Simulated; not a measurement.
## Mending a single-point calculation on TaN

System: TaN (P-6m2, 2 atoms in the cell).
Method of the first run: DFT, PBE, all-electron LAPW.

Text and figures count atoms from 1; the logs count them from 0 in places.

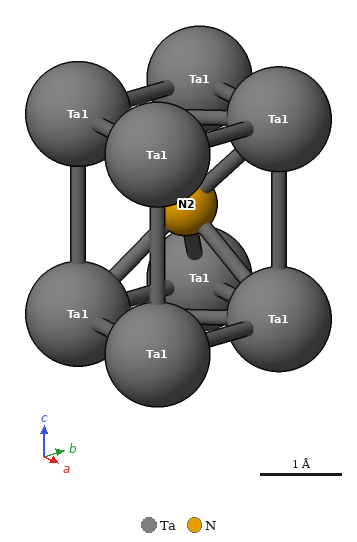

The structure as given in the input (ball-and-stick view of the cell of the calculation, seen slightly off an axis; atoms are numbered from 1 in the order of the input).

## The input, the first run
```yaml
crystal:
  lattice:
    - [2.5161187071, 0.0, 0.0]
    - [-1.2580593536, 2.1790227193, 0.0]
    - [0.0, 0.0, 2.5495513361]
  atoms:
    - { symbol: Xx, position: [0.0, 0.0, 0.0] }
    - { symbol: "N", position: [0.3333333333, 0.6666666667, 0.5] }
kpoints:
  mp_grid: { grid: [15, 15, 13] }
scf:
  occupations: { method: fermi_dirac, width: 0.05 }
  max_iter: 50
hamiltonian:
  xc: pbe
  pseudopotentials: { kind: all_electron, lapw: { basis_error: 0.001 } }
output:
  forces: true
  stress: true
  eigenvalues: true
  populations: true
```

Command:
```bash
dft run input.yaml --threads 1 --pin off --max-ram 2048MiB --backend cpu --events-out ev --progress --plain --runs-dir out
```

Hardware: 1 thread of Arm Neoverse V2, 112 GiB of memory available, shared host.

## Output (the first run)
```
Error: YAML parse error: error: line 7 column 17: `Xx` is not an element symbol (H … Og, case-exact)
 --> <input>:7:17
  |
5 |     - [0.0, 0.0, 2.5495513361]
6 |   atoms:
7 |     - { symbol: Xx, position: [0.0, 0.0, 0.0] }
  |                 ^ `Xx` is not an element symbol (H … Og, case-exact)
8 |     - { symbol: "N", position: [0.3333333333, 0.6666666667, 0.5] }
9 | kpoints:
  |
```

Q: What should be changed in this input?

A: A setting was made wrong on purpose: an unknown element (`crystal.atoms[0].symbol`). The program refused the input: “YAML parse error: error: line 7 column 17: `Xx` is not an element symbol (H … Og, case-exact) --> <input>:7:17 | 5 | - [0.0, 0.0, 2.5495513361] 6 | atoms: 7 | - { symbol: Xx, position: [0.0, 0.0, 0.0] } | ^ `Xx` is not an element symbol (H … Og, case-exact) 8 | - { symbol: "N", position: [0.3333333333, 0.6666666667, …”

A run of the same system that converges differs from this input as follows (lines with − go, lines with + come):
```diff
-    - { symbol: Xx, position: [0.0, 0.0, 0.0] }
+    - { symbol: Ta, position: [0.0, 0.0, 0.0] }
-  max_iter: 50
```

## Output, shortened to warnings, some set-up lines, iterations and results (the second run)
```
Basis set: ecut = 480.1450595355957 eV, 339 PW (Γ), exchange–correlation at level 2
Symmetry: 12 space group operations
k-points: 189 of 2925 (time reversal used)
Initial density: superposition of atomic densities (chi_scale 0.1, normalization cell, long waves kept (reshape's long-wave potential 0.00 eV rms))
[...]
SCF iter   1: F=—  HF=-426056.897002 eV  |F-HF|=—  |Δ(HF+E_count)|=         —  Δρ=1.78e-1  dr2=3.66e0  ethr=7.04e-3  ⟨swp⟩=2.0  Hψ=38820  notcnv=0
SCF iter   2: F=—  HF=-426055.246403 eV  |F-HF|=—  |Δ(HF+E_count)|=    1.65e0  Δρ=5.26e-2  dr2=3.11e-1  ethr=5.99e-4  ⟨swp⟩=2.0  Hψ=31224  notcnv=0
SCF iter   3: F=—  HF=-426055.188060 eV  |F-HF|=—  |Δ(HF+E_count)|=         —  Δρ=1.83e-2  dr2=2.69e-2  ethr=5.99e-4  ⟨swp⟩=2.0  Hψ=18624  notcnv=0
SCF iter   4: F=—  HF=-426055.191671 eV  |F-HF|=—  |Δ(HF+E_count)|=   3.61e-3  Δρ=7.24e-3  dr2=3.84e-3  ethr=5.18e-5  ⟨swp⟩=2.0  Hψ=18173  notcnv=0
SCF iter   5: F=—  HF=-426055.185253 eV  |F-HF|=—  |Δ(HF+E_count)|=   6.42e-3  Δρ=1.70e-3  dr2=2.11e-4  ethr=7.38e-6  ⟨swp⟩=2.0  Hψ=18058  notcnv=0
SCF iter   6: F=—  HF=-426055.185258 eV  |F-HF|=—  |Δ(HF+E_count)|=   4.58e-6  Δρ=8.11e-5  dr2=2.57e-7  ethr=4.06e-7  ⟨swp⟩=2.0  Hψ=17968  notcnv=0
SCF iter   7: F=—  HF=-426055.185258 eV  |F-HF|=—  |Δ(HF+E_count)|=   6.68e-7  Δρ=2.77e-5  dr2=4.55e-8  ethr=4.94e-10  ⟨swp⟩=3.0  Hψ=18903  notcnv=0
SCF iter   8: F=-426055.185258 eV  HF=-426055.185258 eV  |F-HF|=3.49e-10  |Δ(HF+E_count)|=   1.95e-8  Δρ=4.45e-6  dr2=8.99e-10  ethr=8.74e-11  ⟨swp⟩=2.9  Hψ=18240  notcnv=0
SCF 1 converged in 8 iterations: F = -426055.185258 eV  dr2 = 8.99e-10
SCF converged after 8 iterations
Free energy (F): -426055.185258 eV
Harris-Foulkes:  -426055.185258 eV  (|F-HF|=3.49e-10)
Internal energy: -426055.183100 eV  (E = F + TS)
E sigma→0 (E₀):  -426055.184179 eV
Entropy (-TS):   -0.002159 eV (-1.079 meV/atom)
Fermi energy:    40.481121 eV
--- Per-component energies (eV) ---
  E_band       = -4968.706028
  E_kinetic    = 475516.116999
  E_xc         = -8828.760825
  E_electrostatic = -892742.539273  (all electrons and nuclei)
  E_smearing   = -0.002159  (= −TS)
  E_closure    = 0.000000  (closes the sum)
  E_atoms      = -426041.112071  (free atoms, spherical and without spin; not in F)
  Σ components = -426055.185258   (vs F -426055.185258, Δ=0.00e0)
  Basis errors (estimates in eV, not in F): energy 3.5e-4 per atom: plane waves 3.1e-4 (1.7e-4 summed), levels above the bands 3.1e-158, relativity 2.7e-8, radial functions 4.4e-5, core shells 1.0e-11; eigenvalues (radial functions only) 1.3e-5; not estimated: angular momenta, meshes, grids; target …
--- Forces (eV/Å), atoms counted from 1 ---
  atom   1  Ta    -0.00000000    -0.00000000     0.00000000
  atom   2  N      0.00000000     0.00000000     0.00000000
  max |Σ_I F_I| component: 1.85e-17 eV/Å
--- Stress (GPa, compression-positive) ---
      374.888372      -0.000000       0.000000
       -0.000000     374.888372       0.000000
        0.000000       0.000000     374.211206
  P = ⅓ Tr σ = 374.6626 GPa (3746.626 kbar)
--- Löwdin populations: 2 sites ---
  site symbol       q [e]
     0     Ta     72.4881
     1      N      7.4544
  spilling = 0.000719 (of n_electrons = 80.000000)
```

## The two runs side by side

```csv
quantity,the first run,the second run
outcome,refused,converged
free energy per atom (eV),–,−213027.5926
pressure (GPa),–,374.66
volume per atom (Å³),–,6.99
largest force (eV/Å),–,0.000
SCF iterations,–,8
irreducible k-points,–,189
plane waves at Γ,–,339
```

Notes on the second run: Spin–orbit coupling is left out, which matters for Ta. The cell is under a pressure of 375 GPa at this level, so it is not at its equilibrium volume.
